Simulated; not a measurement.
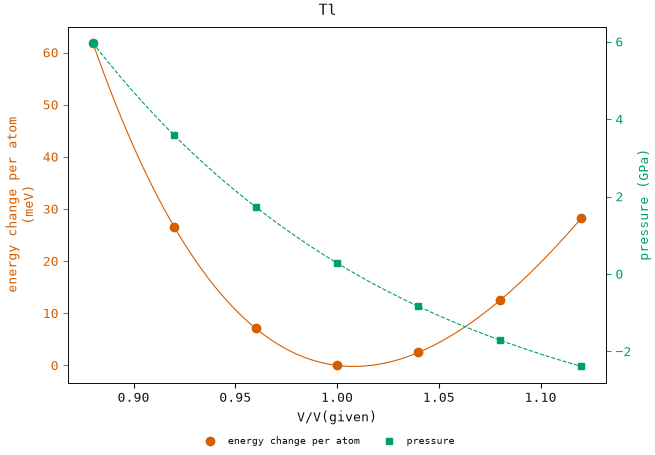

Plotted: energy change per atom and pressure against V/V(given) for Tl, space group P6/mmm (No. 191).

Cell as given: a = 5.543 Å, b = 5.543 Å, c = 3.412 Å, α = 90.00°, β = 90.00°, γ = 120.00°; 3 atoms.

Computed with an electronic-structure code: plane-wave DFT, scalar-relativistic PAW made under PBE with cores redone for the functional, no dispersion; the given relaxed cell is scaled uniformly, energy at zero smearing counts from the unscaled cell, pressure at the given Fermi-Dirac smearing is positive in compression. Level: r2SCAN, no spin polarisation.

wave cutoff 500 eV; smearing width 0.1 eV; k mesh 8×8×10.

V(given) is 30.26 Å³/atom.

Question: What equilibrium volume and bulk modulus follow from the curve?

Answer: A third-order Birch–Murnaghan fit gives V0 = 30.51 Å³/atom, B0 = 30.3 GPa and B′ = 5.3.

Question: Read off the course of the pressure.

Answer: It falls from 5.97 GPa at V/V(given) 0.88 to −2.39 GPa at 1.12, and changes sign near 1.01.

The computed values:

```tsv
V/V(given)	energy change per atom (meV)	pressure (GPa)
0.88	61.86	5.97
0.92	26.53	3.58
0.96	7.10	1.73
1.00	0.00	0.28
1.04	2.48	-0.84
1.08	12.45	-1.71
1.12	28.25	-2.39
```

Cost: 7 timed runs behind this (r2SCAN equation of state; inputs of 3 atoms) needed 14 to 28 s of wall time each (median 23 s), on one thread of Intel Xeon Platinum 8259CL (Skylake/Cascade Lake). The hosts were shared, so the times are rough. The program was a development build.
